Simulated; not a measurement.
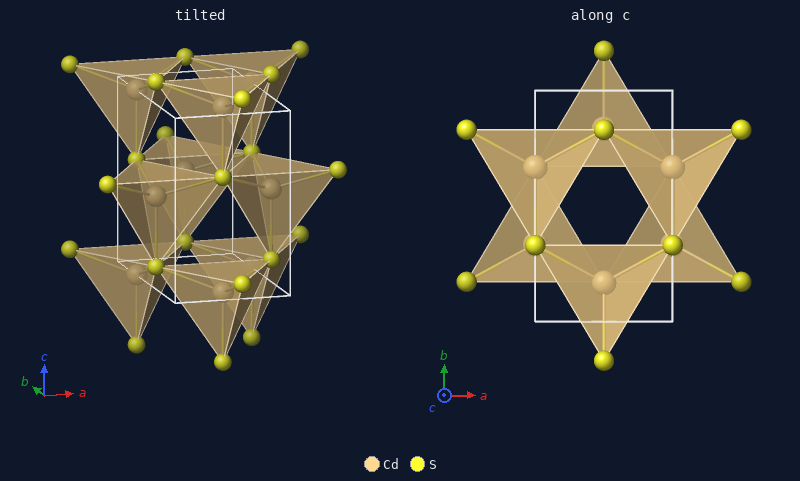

We look at a polyhedral model of the crystal slightly off an axis and along the c axis. The edges of the conventional unit cell are marked. A few atoms beyond the faces are included.

CdS, space group Cmc2_1 (No. 36), a = 4.290 Å, b = 7.213 Å, c = 6.766 Å, α = 90.00°, β = 90.00°, γ = 90.00°. The starting point was a structure type filled with these elements by a generator (whether the compound takes this form wasn't checked). The cell was then strained or its atoms displaced on purpose. The program was used for an electronic-structure calculation on it.

This one geometry was computed with an electronic-structure code (DFT, plane waves, PAW) at three levels of theory: PBE, r2SCAN and HSE06. It was relaxed with r2SCAN and then strained.

**How does the band gap change with the level of theory?**

PBE: a gap of 1.08 eV, direct; r2SCAN: a gap of 1.53 eV, direct; HSE06: a gap of 2.08 eV, direct.

**Collect the results in a table.**

| level | cutoff (eV) | k-mesh of the run's cell | gap (eV) | pressure (GPa) |
| --- | --- | --- | --- | --- |
| PBE | 420 | 12×12×4 | 1.08 | -0.3 |
| r2SCAN | 500 | 12×12×4 | 1.53 | -1.7 |
| HSE06 | 420 | 6×6×4 | 2.08 | -1.5 |

Gaps are taken on the k-mesh, the band path or extra points of each run.

Wall time of the runs with 4 atoms in the input: PBE single point, 16 s; r2SCAN single point, 42 s; HSE06 single point, 5.1 min. They ran on 2 threads of Arm Neoverse V2. Launch command: `dft run input.yaml --threads 2 --pin off --max-ram 2211MiB --backend cpu --events-out ev --progress --plain --runs-dir out`. This isn't a like-for-like benchmark. The hosts were shared, and the program was a development build.
